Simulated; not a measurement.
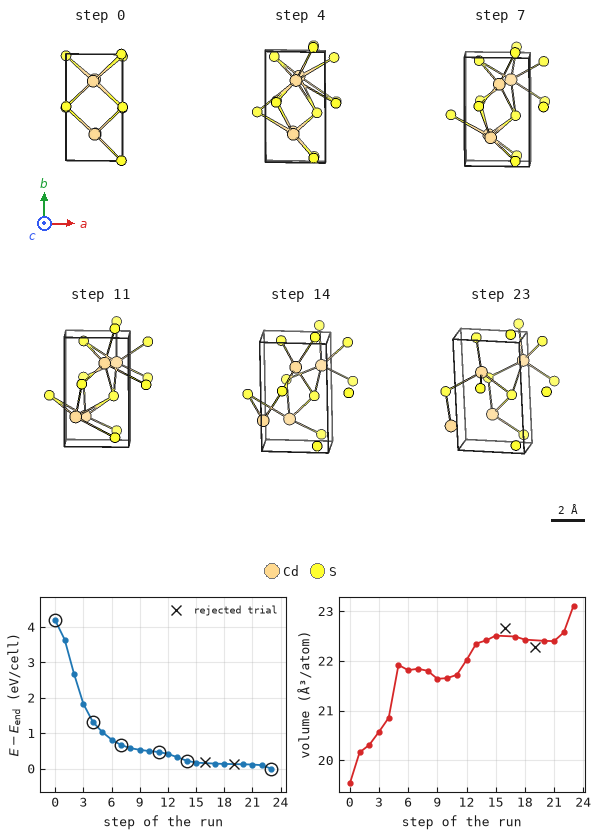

Frames of a relaxation of crystalline CdS (built on the CuAu (L1_0)_123 type) (coarse preliminary run), marked on the history of the run. A ball-and-stick model of the cell of the calculation, seen along the c axis.

Computed with DFT PBE, scalar-relativistic, plane waves, PAW. (plane-wave cutoff 420 eV; k-point mesh 8 × 4 × 4; occupations gaussian; smearing width 0.1 eV; no spin polarisation; cell and atoms relaxed; force threshold 0.015 eV/Å; at most 120 steps)

Question: What happens along the run?

Answer: The run was cut off at its time limit before the relaxation converged, so the last structure is only a point on the way. A Cd atom moves most relative to the cell: 2.56 Å roughly along −a. By element the largest moves are Cd 2.56 Å, S 1.57 Å. The volume changes by +18.3 %, with a 3.485 → 4.088 Å (+17.3 %), b 6.564 → 6.881 Å (+4.8 %), c 6.833 → 6.817 Å (−0.2 %), α 90.9° → 101.5°, β 90.6° → 97.6°, γ 90.7° → 95.2°. Some distances before and after: Cd–S 2.883 → 6.441 Å, Cd–S 2.991 → 6.315 Å, Cd–S 5.755 → 2.629 Å, Cd–S 3.108 → 5.829 Å. New near contacts form: Cd–S (5.75 → 2.63 Å). Near contacts open: Cd–S (2.86 → 4.66 Å), Cd–S (2.88 → 6.44 Å), Cd–S (2.89 → 4.51 Å), Cd–S (2.90 → 4.50 Å). Among the angles between lasting bonds that change: Cd–S–Cd 174.5° → 103.9°, Cd–S–Cd 69.3° → 108.7°, S–Cd–S 104.6° → 144.0°. The space group stays P1 (No. 1). Over 21 accepted moves (23 points after the start) the energy falls by 4.184 eV per cell of the calculation. The largest force component goes from 0.7 to 0.22 eV/Å. Pressure: 1.35 GPa at the start and 0.69 GPa at the end. The line search rejected the trial steps at points 16, 19 of the run, counted from 0. Cost: 13 min on 1 thread of Intel(R) Xeon(R) 6975P-C (Granite Rapids), with other jobs on the host, peak memory 0.75 GiB. From step 0 to 4: S atoms move most (0.70 Å), volume +6.8 %, energy −2.862 eV per cell of the calculation. From step 4 to 7: a Cd atom moves most (0.56 Å), volume +4.7 %, energy −0.654 eV per cell of the calculation. From step 7 to 11: a Cd atom moves most (0.90 Å), volume −0.6 %, energy −0.197 eV per cell of the calculation. From step 11 to 14: a Cd atom moves most (0.64 Å), volume +3.2 %, energy −0.247 eV per cell of the calculation. From step 14 to 23: Cd atoms move most (0.71 Å), volume +3.1 %, energy −0.224 eV per cell of the calculation.
